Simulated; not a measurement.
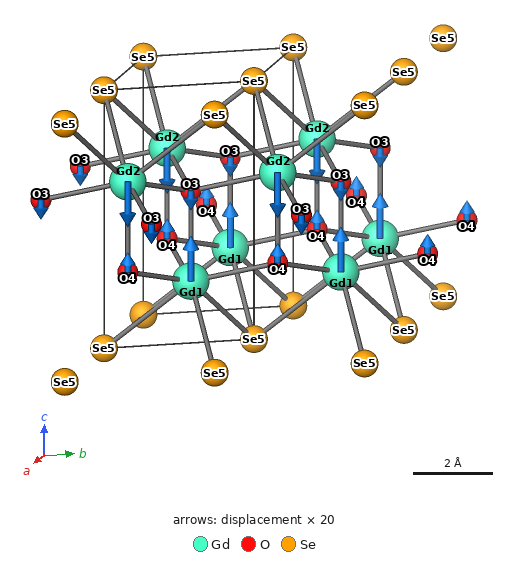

This is a relaxation of crystalline Gd2SeO2 (built on the Ce2O2S type) (coarse preliminary run). The starting structure is drawn; blue arrows show the displacements (the part carried along by the change of the cell is left out), 20 times their true length.

A ball-and-stick model of the cell of the calculation, repeated 2 × 2 × 1 with one cell outlined, seen slightly off an axis.

Computed with DFT PBE+U, scalar-relativistic, plane waves, PAW.

Input
```yaml
crystal:
  lattice:
    - [3.9357578467, 0.0, 0.0]
    - [-1.9678789234, 3.4084662784, 0.0]
    - [0.0, 0.0, 6.7035476542]
  atoms:
    - { symbol: Gd, position: [0.3333333333, 0.6666666667, 0.28], spin: 7.56 }
    - { symbol: Gd, position: [0.6666666667, 0.3333333333, 0.72], spin: 7.56 }
    - { symbol: O, position: [0.3333333333, 0.6666666667, 0.63] }
    - { symbol: O, position: [0.6666666667, 0.3333333333, 0.37] }
    - { symbol: Se, position: [0.0, 0.0, 0.0] }
basis:
  ecutwfc: 420
  ecutrho_ratio: 4
kpoints:
  mp_grid: { grid: [6, 6, 4] }
hamiltonian:
  xc: pbe
  hubbard: { sites: [{ species: Gd, l: f, u_eff: 6.0 }] }
scf:
  occupations: { method: gaussian, width: 0.05 }
  lower_state_search: "off"
output:
  forces: true
  stress: true
  eigenvalues: true
  populations: true
magnetization:
  spin_polarized: true
relax:
  f_tol: 0.04
  max_steps: 40
  cell: { stress_tol: 0.4, fix: [volume] }
checkpoint:
  read: start.run
  write: ck
  compress: false
  write_wavefunctions: false
  write_every: 100000
```

Launched with:
```bash
dft run input.yaml --threads 4 --pin off --max-ram 8192MiB --backend cpu --events-out ev --progress --plain --runs-dir out
```

Question: Atoms of which element are displaced furthest, and by how much?

Answer: Gadolinium: up to 0.059 Å, against 0.026 Å for oxygen.

Question: Describe the change and its energy.

Answer: The largest moves relative to the cell, 0.059 Å, are those of Gd1 and Gd2. Gd1 goes along +c. By element the largest moves are Gd 0.059 Å, O 0.026 Å. Se stays in place. The drawn cell changes at constant volume: a = b 3.936 → 3.890 Å (−1.2 %), c 6.704 → 6.862 Å (+2.4 %). Near-neighbour distances that change, for instance: Gd1–Se5 2.947 → 2.995 Å, Gd1–O3 2.346 → 2.316 Å. Among the angles between lasting bonds that change: Gd1–Se5–Gd1 83.8° → 81.0°, Gd1–Se5–Gd2 96.2° → 99.0°. The space group stays P-3m1 (No. 164). The energy falls by 90.4 meV per cell of the calculation in 3 accepted moves (5 points after the start). Largest force component: 1.1 eV/Å at the start, 0.0081 eV/Å at the end. Pressure: 1.42 GPa at the start and 2.49 GPa at the end. The line search rejected the trial step at point 1 of the run, counted from 0. The SCF was repeated once at an unchanged geometry on a basis and grid sized afresh for the cell, which shifted the energy by 0.9 meV per cell of the calculation at most.

Run time: the PBE+U fixed-volume relaxation behind this (5 atoms in its input) took 25 s on 4 threads of Arm Neoverse V1, with a peak memory of 0.64 GiB. The host was shared, so the time is rough. The program was a development build.
